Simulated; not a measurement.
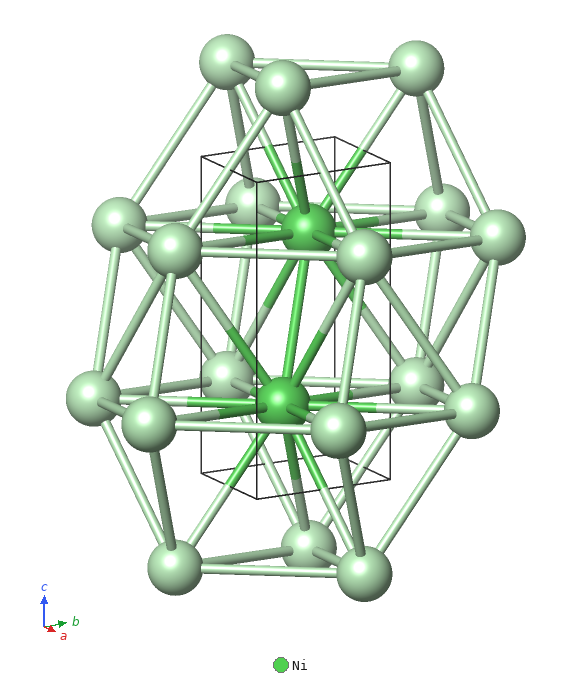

An orthographic ball-and-stick view of the structure, slightly off an axis. The conventional unit cell is outlined; an atom on or near a face, edge or corner is repeated at each equivalent position. Neighbours across the faces are drawn wherever a bond reaches them, in fainter colours. Cell: a = 2.48 Å, b = 2.48 Å, c = 4.09 Å, α = 90.00°, β = 90.00°, γ = 120.00°.

Provenance: a structure type filled with this element by a generator (whether the element takes this form wasn't checked). Earlier steps of the study may have refined or changed the cell and positions. An electronic-structure calculation with the program was run on it.

Question: Explain the picture.

Answer: The element is nickel. Space group P6_3/mmc (No. 194), lattice primitive hexagonal. The structure is of the kind named hexagonal close-packed (Mg type). The cell holds two atoms. Each Ni atom is coordinated by twelve Ni in an anticuboctahedral arrangement at about 2.5 Å. The bonds build a three-dimensional framework.

All computed values are from DFT PBE, spin-orbit coupling, plane waves, PAW. Settings: plane waves up to 600 eV, a 20×20×10 k-point mesh, Gaussian smearing of 0.05 eV, spinor wavefunctions.

Question: Which atoms carry magnetic moments in this run, and how do they order?

Answer: The state reached is ferromagnetic. Sizes: Ni 0.7 μB; net moment 1.3 μB in the run's cell of 2 atoms.

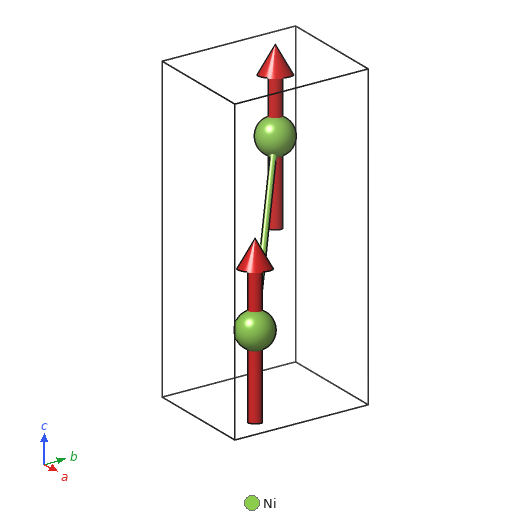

Site moments above 0.25 μB as arrows, small induced ones on non-metal atoms left out (red along the largest or up, blue against, purple across). The run's cell of 2 atoms is drawn.

Question: Does it come out as a metal, or with a gap?

Answer: No gap: in this calculation bands cross the Fermi level.

Question: Is the structure in equilibrium?

Answer: Yes. All forces vanish to within 0.01 eV/Å. The pressure is 0.0 GPa, close to zero.

Run time: the run behind this (2 atoms in its input, 2 SCF iterations) took 74 s of wall time on 4 threads (processor not recorded). Command: `dft run input.yaml --threads 4 --pin off --max-ram 8192MiB --backend cpu --events-out ev --progress --plain --runs-dir out`. The program was a development build.
